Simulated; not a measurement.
CaMn$_{2}$P$_{2}$: geometry relaxation (part 1 of 2)

- system: CaMn$_{2}$P$_{2}$ (10 atoms in the cell)
- method: DFT PBE, scalar-relativistic, plane waves, PAW, spin-polarised

Figures and captions count atoms from 1; the log counts them from 0 in places.

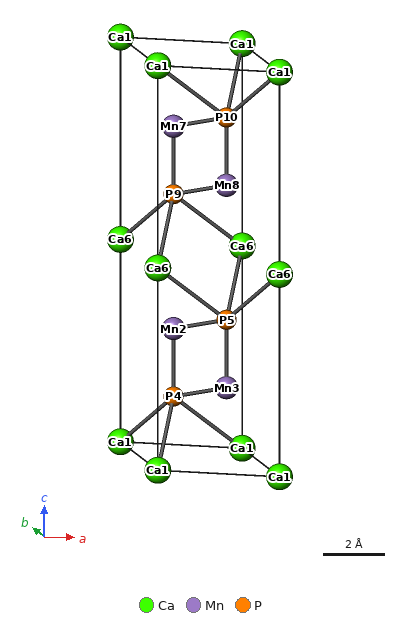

Figure 1. The input geometry (ball-and-stick view of the cell of the calculation, seen slightly off an axis; atoms are numbered from 1 in the order of the input). Near neighbours in the crystal (not all of them lie inside the picture): Ca has 6 P at 3.06 Å; Mn has 4 P at 2.30 to 2.47 Å; P has 3 Ca at 3.06 Å and 4 Mn at 2.30 to 2.47 Å.

### Input file
```yaml
crystal:
  lattice:
    - [4.1013, 0.0, 0.0]
    - [-2.05065, 3.55182999, 0.0]
    - [0.0, 0.0, 13.7128]
  atoms:
    - { symbol: Ca, position: [0.0, 0.0, 1.527e-07] }
    - { symbol: Mn, position: [0.3333333333, 0.6666666667, 0.3085617323], spin: 2.09 }
    - { symbol: Mn, position: [0.6666666667, 0.3333333333, 0.1914382677], spin: 2.09 }
    - { symbol: P, position: [0.3333333333, 0.6666666667, 0.1407992289] }
    - { symbol: P, position: [0.6666666667, 0.3333333333, 0.3592007711] }
    - { symbol: Ca, position: [0.0, 0.0, 0.4999998473] }
    - { symbol: Mn, position: [0.3333333333, 0.6666666667, 0.8085614075], spin: -2.09 }
    - { symbol: Mn, position: [0.6666666667, 0.3333333333, 0.6914385925], spin: -2.09 }
    - { symbol: P, position: [0.3333333333, 0.6666666667, 0.6407989827] }
    - { symbol: P, position: [0.6666666667, 0.3333333333, 0.8592010173] }
basis:
  ecutwfc: 420
  ecutrho_ratio: 4
kpoints:
  mp_grid: { grid: [12, 12, 4] }
hamiltonian:
  xc: pbe
scf:
  occupations: { method: gaussian, width: 0.05 }
output:
  forces: true
  stress: true
  eigenvalues: true
  populations: true
  efg:
    contact_densities: true
    quadrupole_moments_barn: { Mn: 0.33, Ca: -0.0408 }
magnetization:
  spin_polarized: true
relax:
  f_tol: 0.01
  max_steps: 40
```

Launch command:
```bash
dft run input.yaml --threads 4 --pin off --max-ram 10240MiB --backend cpu --events-out ev --progress --plain --runs-dir out
```

### Output
```
Warning: output.stress: scf.convergence.dr2_threshold = 1e-7 eV (the SCF's general default) is looser than the 1e-9 eV advised for a printed stress (1e-10 eV for each atom of the cell: 10). What an SCF threshold leaves in a stress goes as its square root, and in the free energy as the threshold itself, and one threshold admits the most on a small cell: of the crystals measured, under no hybrid functional and no lock of the moments, on runs that ended without the residual-converged pass, on stresses that held no estimate of that error, the worst erred by over 100 MPa in a component at 1e-7 eV an atom and by under 5 at 1e-10. Every solve of this run answers to scf.convergence.dr2_threshold, and the tensor of one is reported: a single SCF on the reported geometry and on this run's grids (its basis.xc_grid and basis.ecutrho_ratio typed), with scf.convergence.dr2_threshold at 1e-9 eV or tighter, prints it and tightens no other solve. Else set scf.convergence.dr2_threshold to 1e-9 eV or tighter. The threshold is an SCF's pass mark: one that does not reach it within its budget of iterations ends unconverged, or closes short of it on a stop that the run arms, and scf.convergence.dr2_threshold's page says what that costs each kind of run
Engine: dft, x86_64-unknown-linux-gnu
Pseudopotentials: kind: paw
Pseudopotential: Ca, paw, valence charge 10, recommended cutoff 420 eV (normal), Ca.paw
Pseudopotential: Mn, paw, valence charge 15, recommended cutoff 420 eV (normal), Mn.paw
Pseudopotential: P, paw, valence charge 5, recommended cutoff 420 eV (normal), P.paw
Functional definition: PBE
  parameter kappa = 0.804
  parameter beta = 0.06672455060314922
  exchange = pbe_x(kappa = kappa, mu = beta*pi^2/3)
  correlation = pbe_c(beta = beta)
Crystal: 10 atoms, lattice volume = 199.756 Å³
Basis set: ecut = 420 eV, 3861 PW (Γ), exchange–correlation on 60×60×192 points (8 copies of the dense FFT grid, shifted against one another)
Bands: 66, of which v1, the nominal top of the filled ones, is band 50 counted from 1 (49 counted from 0)
Symmetry: 12 space group operations
Space group: P-3m1 (ITA 164), of the structure as read, at distance tolerance 5.8e-5 Å
Magnetic group: BNS 164.90 (UNI 1320), of the structure as read, at distance tolerance 5.8e-5 Å
k-points: 69 of 576
Non-local potential: Ca, projectors of the file, l = 0: 3, l = 1: 2, l = 2: 2
Non-local potential: Mn, projectors of the file, l = 0: 3, l = 1: 2, l = 2: 3, l = 3: 1
Non-local potential: P, projectors of the file, l = 0: 2, l = 1: 2, l = 2: 2
PAW form: soft (Blöchl's): semilocal exchange-correlation on the pseudo side does not see the compensation charge
PAW one-centre angular grid: Ca, 110 points (default); XC on 64 Gauss nodes
PAW one-centre angular grid: Mn, 590 points (default); XC on 64 Gauss nodes
PAW one-centre angular grid: P, 110 points (default); XC on 64 Gauss nodes
Initial density: superposition of atomic densities (chi_scale 0.1, normalization cell, long waves kept (reshape's long-wave potential 0.12 eV rms))
Starting moments: Σ|m| = 8.36 μB on 4 of 10 sites
Starting magnetic order: antiferromagnet; a translation exchanges its spin sublattices: spin-degenerate at every k-point
Initial wavefunctions: pseudopotential atomic-orbital guess
Functional: x = pbe(κ = 0.804, μ = 0.2195149727645171), c = pbe(β = 0.06672455060314922)
WARN: the translation (0, 0, 0.5) carries every atom to within crystal.symmetry.tolerance of an atom of its element with the starting moment reversed, but both spin channels are solved: site 1 translated lies 3.25e-7 (fractional; 4.45e-6 Å) from site 6 (counted from 0 in this solve's list of atoms, which can differ from the deck's where the deck declares a space group, asks for a supercell or sets defects), and one channel is solved only where every such distance is under 5.68e-14 (fractional). A two-channel solve makes about twice the Hamiltonian applications of a one-channel solve. Where the deck types every atom, coordinates typed digit for digit as the partner's plus the translation, between 0 and 1 (0.2553 and 0.7553), lie under that distance; relaxed ones, or ones converted from Cartesian, may not. crystal.symmetry.spin_inversion_symmetry: false solves both channels without this notice (see the input reference for what else it changes)
SCF iter   1: F=—  HF=-22257.203013 eV  |F-HF|=—  |Δ(HF+E_count)|=         —  Δρ=2.89e-2 (↑2.89e-2 ↓2.89e-2)  dr2=1.04e1  dr2_m=4.45e-1  M=0.001 μB ∫|m|=9.221 μB  β_m=0.30  ethr=3.10e-3  ⟨swp⟩=11.6  Hψ=45909  notcnv=0  defer=53
Mixer restart at iter 1: flushing history
preconditioner: auto → Kerker (q_TF=auto, 2.431 Å⁻¹)  [metal: Δε(μ)=0.007 eV  Ē_g=5.265 eV  σ=0.050 eV  W_gap=0.08  n_scr=52 (ndim 8)  ℏωp=18.9 eV  f_vac=0.000  D(μ)=8.29/eV (n_scr^D=64)]
spin=Collinear: Kerker preconditioning applied to the charge; magnetization (m = ρ↑ − ρ↓) channel mixes plain (no charge-response kernel on spin).
SCF iter   2: F=—  HF=-22255.159644 eV  |F-HF|=—  |Δ(HF+E_count)|=    2.04e0  Δρ=2.14e-2 (↑2.14e-2 ↓2.14e-2)  dr2=2.88e0  dr2_m=5.13e-1  M=-0.000 μB ∫|m|=9.676 μB  β_m=0.42  ethr=3.10e-3  ⟨swp⟩=2.4  Hψ=13090  notcnv=0  defer=1069
SCF iter   3: F=—  HF=-22256.425486 eV  |F-HF|=—  |Δ(HF+E_count)|=    1.27e0  Δρ=1.40e-2 (↑1.40e-2 ↓1.40e-2)  dr2=7.58e-1  dr2_m=2.47e-1  M=-0.000 μB ∫|m|=10.166 μB  β_m=0.62  ethr=2.88e-3  ⟨swp⟩=2.3  Hψ=12651  notcnv=0  defer=1069
SCF iter   4: F=—  HF=-22257.486388 eV  |F-HF|=—  |Δ(HF+E_count)|=    1.06e0  Δρ=9.21e-3 (↑9.21e-3 ↓9.20e-3)  dr2=4.55e-1  dr2_m=9.35e-2  M=-0.000 μB ∫|m|=10.983 μB  β_m=0.79  ethr=7.58e-4  ⟨swp⟩=3.0  Hψ=14678  notcnv=0  defer=1069
SCF iter   5: F=—  HF=-22257.467976 eV  |F-HF|=—  |Δ(HF+E_count)|=   1.84e-2  Δρ=5.22e-3 (↑5.20e-3 ↓5.22e-3)  dr2=1.67e-1  dr2_m=9.62e-3  M=-0.001 μB ∫|m|=11.713 μB  β_m=0.90  ethr=4.55e-4  ⟨swp⟩=3.9  Hψ=15796  notcnv=0  defer=1052
SCF iter   6: F=—  HF=-22257.600920 eV  |F-HF|=—  |Δ(HF+E_count)|=         —  Δρ=6.56e-3 (↑6.56e-3 ↓6.51e-3)  dr2=1.11e-1  dr2_m=6.23e-2  M=0.001 μB ∫|m|=12.278 μB  β_m=0.90  ethr=1.67e-4  ⟨swp⟩=2.0  Hψ=12840  notcnv=0  defer=1074
SCF iter   7: F=—  HF=-22257.613024 eV  |F-HF|=—  |Δ(HF+E_count)|=   1.21e-2  Δρ=3.02e-3 (↑3.02e-3 ↓2.96e-3)  dr2=1.30e-1  dr2_m=3.53e-4  M=-0.002 μB ∫|m|=12.525 μB  β_m=0.95  ethr=1.11e-4  ⟨swp⟩=2.0  Hψ=10481  notcnv=0  defer=1074
SCF iter   8: F=—  HF=-22257.606254 eV  |F-HF|=—  |Δ(HF+E_count)|=   6.77e-3  Δρ=1.36e-3 (↑1.36e-3 ↓1.22e-3)  dr2=6.62e-3  dr2_m=2.66e-3  M=0.004 μB ∫|m|=12.541 μB  β_m=0.97  ethr=1.11e-4  ⟨swp⟩=2.2  Hψ=12236  notcnv=0  defer=1075
SCF iter   9: F=—  HF=-22257.606500 eV  |F-HF|=—  |Δ(HF+E_count)|=   2.45e-4  Δρ=1.05e-3 (↑1.05e-3 ↓2.97e-4)  dr2=1.88e-3  dr2_m=6.95e-4  M=-0.008 μB ∫|m|=12.588 μB  β_m=0.78  ethr=6.62e-6  ⟨swp⟩=2.0  Hψ=13053  notcnv=0  defer=1074
SCF iter  10: F=—  HF=-22257.606247 eV  |F-HF|=—  |Δ(HF+E_count)|=   2.52e-4  Δρ=5.51e-4 (↑2.64e-4 ↓5.51e-4)  dr2=4.76e-4  dr2_m=2.44e-4  M=0.004 μB ∫|m|=12.583 μB  β_m=0.74  ethr=1.88e-6  ⟨swp⟩=2.1  Hψ=12378  notcnv=0  defer=1071
SCF iter  11: F=—  HF=-22257.606202 eV  |F-HF|=—  |Δ(HF+E_count)|=   4.51e-5  Δρ=1.41e-4 (↑1.41e-4 ↓1.21e-4)  dr2=1.01e-4  dr2_m=1.70e-5  M=-0.000 μB ∫|m|=12.572 μB  β_m=0.87  ethr=4.76e-7  ⟨swp⟩=2.0  Hψ=11146  notcnv=0  defer=1070
SCF iter  12: F=—  HF=-22257.606232 eV  |F-HF|=—  |Δ(HF+E_count)|=   3.04e-5  Δρ=5.29e-5 (↑2.29e-5 ↓5.29e-5)  dr2=8.22e-6  dr2_m=2.17e-6  M=0.000 μB ∫|m|=12.580 μB  β_m=0.84  ethr=1.01e-7  ⟨swp⟩=2.0  Hψ=12254  notcnv=0  defer=1069
SCF iter  13: F=—  HF=-22257.606232 eV  |F-HF|=—  |Δ(HF+E_count)|=   3.81e-7  Δρ=2.43e-5 (↑2.43e-5 ↓2.30e-5)  dr2=2.89e-7  dr2_m=9.89e-7  M=-0.000 μB ∫|m|=12.580 μB  β_m=0.92  ethr=8.22e-9  ⟨swp⟩=2.0  Hψ=10572  notcnv=0  defer=1069
SCF iter  14: F=-22257.606230 eV  HF=-22257.606232 eV  |F-HF|=1.81e-6  |Δ(HF+E_count)|=   1.74e-7  Δρ=9.66e-6 (↑6.74e-6 ↓9.66e-6)  dr2=1.93e-6  dr2_m=5.80e-9  M=0.000 μB ∫|m|=12.579 μB  ethr=2.89e-10  ⟨swp⟩=12.8  Hψ=47630  notcnv=0
SCF 1 converged in 14 iterations: F = -22257.606230 eV  dr2 = 1.93e-6
  greatest PAW one-centre occupation: 1.001 electrons in one spin orbital (limit 2), on the Mn atom at site 7 (counted from 0), in its partial waves of l = 1
relax step   1: F+E_penalty+E_count = -22257.60623045 eV  Δ(F+E_penalty+E_count) = +0.000e0 eV  max|allowed force component| = 3.649e-1 eV/Å  Δτ_max = 0.0000 Å  (14 SCF iters, dr2 threshold 2.50e-6 eV, accepted)
Initial density: handed on by an earlier stage of this run
Starting moments: Σ|m| = 8.36 μB on 4 of 10 sites; this step starts from the density that it was given
Initial wavefunctions: those handed on with the density
iter 1 solved again at ethr=1.27e-5 eV; its pass at ethr=3.10e-3 eV (dr2=1.27e-2 eV) is discarded
SCF iter   1: F=—  HF=-22257.613166 eV  |F-HF|=—  |Δ(HF+E_count)|=         —  Δρ=4.07e-3 (↑4.07e-3 ↓4.07e-3)  dr2=1.30e-2  dr2_m=2.78e-2  M=-0.000 μB ∫|m|=12.575 μB  β_m=0.65  ethr=1.27e-5  ⟨swp⟩=2.0  Hψ=27122  notcnv=0  defer=1098
preconditioner: auto → Kerker (q_TF=auto, 1.845 Å⁻¹)  [metal: Δε(μ)=0.008 eV  Ē_g=5.800 eV  σ=0.050 eV  W_gap=0.09  n_scr=26 (ndim 8)  ℏωp=18.9 eV  f_vac=0.000  D(μ)=7.95/eV (n_scr^D=64)]
spin=Collinear: Kerker preconditioning applied to the charge; magnetization (m = ρ↑ − ρ↓) channel mixes plain (no charge-response kernel on spin).
SCF iter   2: F=—  HF=-22257.625065 eV  |F-HF|=—  |Δ(HF+E_count)|=   1.19e-2  Δρ=1.47e-3 (↑1.47e-3 ↓1.47e-3)  dr2=1.45e-3  dr2_m=3.62e-3  M=0.000 μB ∫|m|=12.572 μB  β_m=0.65  ethr=1.27e-5  ⟨swp⟩=2.0  Hψ=14999  notcnv=0  defer=1098
SCF iter   3: F=—  HF=-22257.627273 eV  |F-HF|=—  |Δ(HF+E_count)|=   2.21e-3  Δρ=1.95e-4 (↑1.95e-4 ↓1.89e-4)  dr2=5.87e-5  dr2_m=4.50e-5  M=0.000 μB ∫|m|=12.562 μB  β_m=0.70  ethr=1.45e-6  ⟨swp⟩=2.2  Hψ=15757  notcnv=0  defer=1098
SCF iter   4: F=—  HF=-22257.627293 eV  |F-HF|=—  |Δ(HF+E_count)|=   2.00e-5  Δρ=1.07e-4 (↑1.07e-4 ↓1.01e-4)  dr2=2.73e-5  dr2_m=1.02e-5  M=0.000 μB ∫|m|=12.567 μB  β_m=0.67  ethr=5.87e-8  ⟨swp⟩=3.0  Hψ=17030  notcnv=0  defer=1098
SCF iter   5: F=—  HF=-22257.627302 eV  |F-HF|=—  |Δ(HF+E_count)|=   9.60e-6  Δρ=2.28e-5 (↑2.28e-5 ↓2.27e-5)  dr2=1.02e-6  dr2_m=6.55e-7  M=0.000 μB ∫|m|=12.564 μB  β_m=0.83  ethr=2.73e-8  ⟨swp⟩=2.1  Hψ=15473  notcnv=0  defer=1098
SCF iter   6: F=—  HF=-22257.627304 eV  |F-HF|=—  |Δ(HF+E_count)|=   1.63e-6  Δρ=2.24e-5 (↑1.86e-5 ↓2.24e-5)  dr2=1.12e-5  dr2_m=2.56e-8  M=-0.000 μB ∫|m|=12.564 μB  β_m=0.92  ethr=1.02e-9  ⟨swp⟩=3.0  Hψ=16664  notcnv=0  defer=1098
SCF iter   7: F=-22257.627302 eV  HF=-22257.627304 eV  |F-HF|=1.55e-6  |Δ(HF+E_count)|=   1.61e-7  Δρ=1.32e-5 (↑1.32e-5 ↓1.04e-5)  dr2=1.58e-6  dr2_m=1.32e-8  M=0.000 μB ∫|m|=12.564 μB  ethr=1.02e-9  ⟨swp⟩=10.2  Hψ=41236  notcnv=0
SCF 2 converged in 7 iterations: F = -22257.627302 eV  dr2 = 1.58e-6
  greatest PAW one-centre occupation: 1.001 electrons in one spin orbital (limit 2), on the Mn atom at site 2 (counted from 0), in its partial waves of l = 1
relax step   2: F+E_penalty+E_count = -22257.62730238 eV  Δ(F+E_penalty+E_count) = -2.107e-2 eV  max|allowed force component| = 6.215e-2 eV/Å  Δτ_max = 0.0262 Å  (7 SCF iters, dr2 threshold 8.32e-6 eV, accepted)
SCF iter   1: F=—  HF=-22257.627661 eV  |F-HF|=—  |Δ(HF+E_count)|=         —  Δρ=6.59e-4 (↑6.54e-4 ↓6.59e-4)  dr2=3.92e-4  dr2_m=7.26e-4  M=-0.000 μB ∫|m|=12.592 μB  β_m=0.65  ethr=2.26e-6  ⟨swp⟩=2.9  Hψ=16778  notcnv=0  defer=1036
preconditioner: auto → Kerker (q_TF=auto, 1.845 Å⁻¹)  [metal: Δε(μ)=0.008 eV  Ē_g=5.800 eV  σ=0.050 eV  W_gap=0.09  n_scr=26 (ndim 8)  ℏωp=18.9 eV  f_vac=0.000  D(μ)=7.89/eV (n_scr^D=64)]
spin=Collinear: Kerker preconditioning applied to the charge; magnetization (m = ρ↑ − ρ↓) channel mixes plain (no charge-response kernel on spin).
SCF iter   2: F=—  HF=-22257.627983 eV  |F-HF|=—  |Δ(HF+E_count)|=   3.22e-4  Δρ=2.23e-4 (↑2.23e-4 ↓2.23e-4)  dr2=9.93e-5  dr2_m=7.38e-5  M=0.000 μB ∫|m|=12.590 μB  β_m=0.59  ethr=3.92e-7  ⟨swp⟩=2.0  Hψ=13397  notcnv=0  defer=1024
SCF iter   3: F=—  HF=-22257.628088 eV  |F-HF|=—  |Δ(HF+E_count)|=   1.05e-4  Δρ=1.72e-4 (↑1.69e-4 ↓1.72e-4)  dr2=2.86e-5  dr2_m=4.52e-5  M=-0.000 μB ∫|m|=12.599 μB  β_m=0.52  ethr=9.93e-8  ⟨swp⟩=2.0  Hψ=15491  notcnv=0  defer=1048
SCF iter   4: F=—  HF=-22257.628075 eV  |F-HF|=—  |Δ(HF+E_count)|=   1.30e-5  Δρ=6.01e-5 (↑5.97e-5 ↓6.01e-5)  dr2=8.21e-6  dr2_m=5.81e-6  M=0.000 μB ∫|m|=12.599 μB  β_m=0.76  ethr=2.86e-8  ⟨swp⟩=2.2  Hψ=13735  notcnv=0  defer=1036
SCF iter   5: F=—  HF=-22257.628078 eV  |F-HF|=—  |Δ(HF+E_count)|=   2.47e-6  Δρ=2.79e-5 (↑2.79e-5 ↓2.03e-5)  dr2=2.57e-6  dr2_m=2.92e-7  M=0.000 μB ∫|m|=12.604 μB  β_m=0.81  ethr=8.21e-9  ⟨swp⟩=3.1  Hψ=15034  notcnv=0  defer=1036
SCF iter   6: F=—  HF=-22257.628080 eV  |F-HF|=—  |Δ(HF+E_count)|=   2.38e-6  Δρ=1.02e-5 (↑3.80e-6 ↓1.02e-5)  dr2=2.17e-7  dr2_m=4.45e-8  M=-0.000 μB ∫|m|=12.603 μB  β_m=0.68  ethr=2.57e-9  ⟨swp⟩=2.2  Hψ=15117  notcnv=0  defer=1036
SCF iter   7: F=—  HF=-22257.628080 eV  |F-HF|=—  |Δ(HF+E_count)|=   1.09e-7  Δρ=2.86e-6 (↑2.86e-6 ↓1.38e-6)  dr2=3.26e-8  dr2_m=2.15e-9  M=0.000 μB ∫|m|=12.603 μB  β_m=0.77  ethr=2.17e-10  ⟨swp⟩=2.6  Hψ=15351  notcnv=0  defer=1036
SCF iter   8: F=-22257.628080 eV  HF=-22257.628080 eV  |F-HF|=1.29e-7  |Δ(HF+E_count)|=   8.10e-8  Δρ=3.34e-6 (↑3.34e-6 ↓2.70e-6)  dr2=1.38e-7  dr2_m=9.81e-10  M=0.000 μB ∫|m|=12.602 μB  ethr=3.26e-11  ⟨swp⟩=8.1  Hψ=41305  notcnv=0
SCF 3 converged in 8 iterations: F = -22257.628080 eV  dr2 = 1.38e-7
relax step   3: F+E_penalty+E_count = -22257.62808032 eV  Δ(F+E_penalty+E_count) = -7.779e-4 eV  max|allowed force component| = 2.296e-2 eV/Å  Δτ_max = 0.0035 Å  (8 SCF iters, dr2 threshold 2.41e-7 eV, accepted)
the translation (0, 0, 0.5) carries every atom to within crystal.symmetry.tolerance of an atom of its element with the starting moment reversed, but both spin channels are solved: site 0 translated lies 2.88e-6 (fractional; 3.95e-5 Å) from site 5 (counted from 0 in this solve's list of atoms, which can differ from the deck's where the deck declares a space group, asks for a supercell or sets defects), and one channel is solved only where every such distance is under 5.68e-14 (fractional). A two-channel solve makes about twice the Hamiltonian applications of a one-channel solve. Where the deck types every atom, coordinates typed digit for digit as the partner's plus the translation, between 0 and 1 (0.2553 and 0.7553), lie under that distance; relaxed ones, or ones converted from Cartesian, may not. crystal.symmetry.spin_inversion_symmetry: false solves both channels without this notice (see the input reference for what else it changes)
SCF iter   1: F=—  HF=-22257.628036 eV  |F-HF|=—  |Δ(HF+E_count)|=         —  Δρ=2.95e-4 (↑2.95e-4 ↓2.94e-4)  dr2=6.54e-5  dr2_m=1.44e-4  M=0.000 μB ∫|m|=12.623 μB  β_m=0.65  ethr=1.55e-6  ⟨swp⟩=2.4  Hψ=15202  notcnv=0  defer=32
preconditioner: auto → Kerker (q_TF=auto, 1.845 Å⁻¹)  [metal: Δε(μ)=0.006 eV  Ē_g=5.802 eV  σ=0.050 eV  W_gap=0.07  n_scr=26 (ndim 8)  ℏωp=18.9 eV  f_vac=0.000  D(μ)=7.85/eV (n_scr^D=64)]
spin=Collinear: Kerker preconditioning applied to the charge; magnetization (m = ρ↑ − ρ↓) channel mixes plain (no charge-response kernel on spin).
SCF iter   2: F=—  HF=-22257.628177 eV  |F-HF|=—  |Δ(HF+E_count)|=   1.41e-4  Δρ=9.27e-5 (↑9.27e-5 ↓9.14e-5)  dr2=3.87e-5  dr2_m=7.00e-6  M=-0.000 μB ∫|m|=12.621 μB  β_m=0.51  ethr=6.54e-8  ⟨swp⟩=2.9  Hψ=16893  notcnv=0  defer=33
SCF iter   3: F=—  HF=-22257.628207 eV  |F-HF|=—  |Δ(HF+E_count)|=   3.02e-5  Δρ=1.08e-4 (↑1.08e-4 ↓1.07e-4)  dr2=9.61e-6  dr2_m=1.99e-5  M=-0.000 μB ∫|m|=12.627 μB  β_m=0.65  ethr=3.87e-8  ⟨swp⟩=2.0  Hψ=15480  notcnv=0  defer=30
SCF iter   4: F=—  HF=-22257.628214 eV  |F-HF|=—  |Δ(HF+E_count)|=   7.37e-6  Δρ=2.42e-5 (↑2.42e-5 ↓2.40e-5)  dr2=4.35e-6  dr2_m=7.37e-7  M=-0.000 μB ∫|m|=12.630 μB  β_m=0.83  ethr=9.61e-9  ⟨swp⟩=2.0  Hψ=12320  notcnv=0  defer=32
SCF iter   5: F=—  HF=-22257.628214 eV  |F-HF|=—  |Δ(HF+E_count)|=   6.82e-7  Δρ=1.36e-5 (↑1.36e-5 ↓9.56e-6)  dr2=9.15e-7  dr2_m=3.47e-8  M=-0.000 μB ∫|m|=12.633 μB  β_m=0.91  ethr=4.35e-9  ⟨swp⟩=2.4  Hψ=12850  notcnv=0  defer=33
SCF iter   6: F=—  HF=-22257.628215 eV  |F-HF|=—  |Δ(HF+E_count)|=   1.41e-6  Δρ=5.72e-6 (↑4.25e-6 ↓5.72e-6)  dr2=2.51e-7  dr2_m=2.91e-9  M=-0.000 μB ∫|m|=12.632 μB  β_m=0.95  ethr=9.15e-10  ⟨swp⟩=2.8  Hψ=12880  notcnv=0  defer=32
SCF iter   7: F=—  HF=-22257.628215 eV  |F-HF|=—  |Δ(HF+E_count)|=   1.76e-7  Δρ=5.20e-6 (↑5.20e-6 ↓2.74e-6)  dr2=5.78e-8  dr2_m=1.76e-8  M=0.000 μB ∫|m|=12.631 μB  β_m=0.74  ethr=2.51e-10  ⟨swp⟩=2.5  Hψ=15149  notcnv=0  defer=32
SCF iter   8: F=-22257.628215 eV  HF=-22257.628215 eV  |F-HF|=4.35e-8  |Δ(HF+E_count)|=   3.12e-9  Δρ=1.49e-6 (↑1.49e-6 ↓1.25e-6)  dr2=4.52e-8  dr2_m=1.09e-10  M=-0.000 μB ∫|m|=12.631 μB  ethr=5.78e-11  ⟨swp⟩=8.1  Hψ=41893  notcnv=0
SCF 4 converged in 8 iterations: F = -22257.628215 eV  dr2 = 4.52e-8
relax step   4: F+E_penalty+E_count = -22257.62821515 eV  Δ(F+E_penalty+E_count) = -1.348e-4 eV  max|allowed force component| = 1.808e-3 eV/Å  Δτ_max = 0.0024 Å  (8 SCF iters, accepted)
```

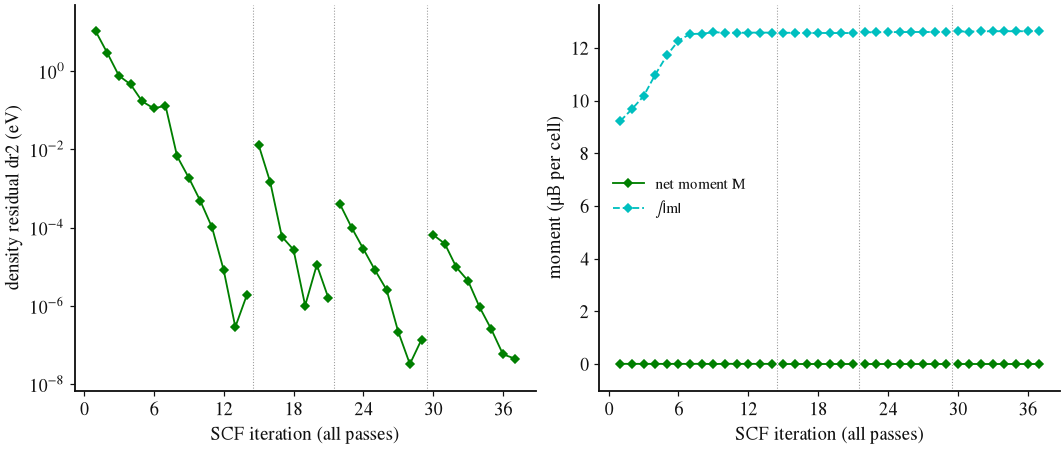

Figure 2. Convergence of the self-consistent field: density residual dr2 and magnetic moment against the SCF iteration. The dotted lines part the SCF passes of the relaxation: geometry steps, rejected trials and re-solves on a re-selected basis. The passes take 14, 7, 8 and 8 iterations. The net moment stays at 0.0 μB per cell.

The PBE relaxation behind this (10 atoms in its input) took 1.8 min on 4 threads of Intel Xeon 6975P-C (Granite Rapids), with a peak memory of 1.7 GiB. The host was shared, and the program was a development build.
